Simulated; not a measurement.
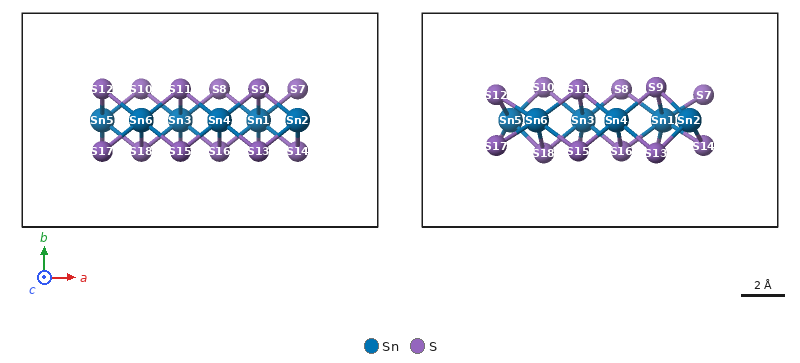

Two geometries of a wire of composition SnS2, drawn at one scale. One is the start of a relaxation, the other its converged end. A ball-and-stick model of the cell of the calculation, with the vacuum cut short (origin shifted), seen along the c axis.

All numbers below come from DFT PBE, scalar-relativistic, plane waves, PAW. (plane-wave cutoff 420 eV; k-point mesh 1 × 1 × 5; occupations gaussian; smearing width 0.05 eV; no spin polarisation; cell relaxed at fixed a, b, alpha, beta, gamma; force threshold 0.02 eV/Å; at most 45 steps)

> Which geometry has the lower energy?

The right one is the relaxed one. Case: armchair ribbon, 6 formula units a period. Over 7 accepted moves (8 points after the start) the energy falls by 1.702 eV per cell of the calculation. Largest force component: 1.7 eV/Å at the start, 0.01 eV/Å at the end. The SCF was repeated once at an unchanged geometry on a basis and grid sized afresh for the cell, which shifted the energy by 0.1 meV per cell of the calculation at most. The largest moves relative to the centre of the atoms, 0.45 Å, are those of S7, S12, S14 and S17. Largest moves by element: S 0.45 Å, Sn 0.39 Å. Along the periodic axis the drawn cell goes c 6.411 → 6.416 Å (+0.1 %). Among the contacts that change: Sn2–S14 2.599 → 2.371 Å, Sn2–S13 2.599 → 2.492 Å, Sn1–S16 2.599 → 2.696 Å, Sn3–S10 2.599 → 2.694 Å. Bond angles that change, for instance: S7–Sn2–S14 180.0° → 147.0°, S10–Sn6–S18 180.0° → 165.1°, S7–Sn2–S9 90.8° → 103.8°.

Time and hardware: the PBE cell relaxation behind this (18 atoms in its input) took 2.5 min on 4 threads of Arm Neoverse V1, with a peak memory of 2.5 GiB. Command: `dft run input.yaml --threads 4 --pin off --max-ram 11264MiB --backend cpu --events-out ev --progress --plain --runs-dir out`. The host was shared with other jobs. The program was a development build.
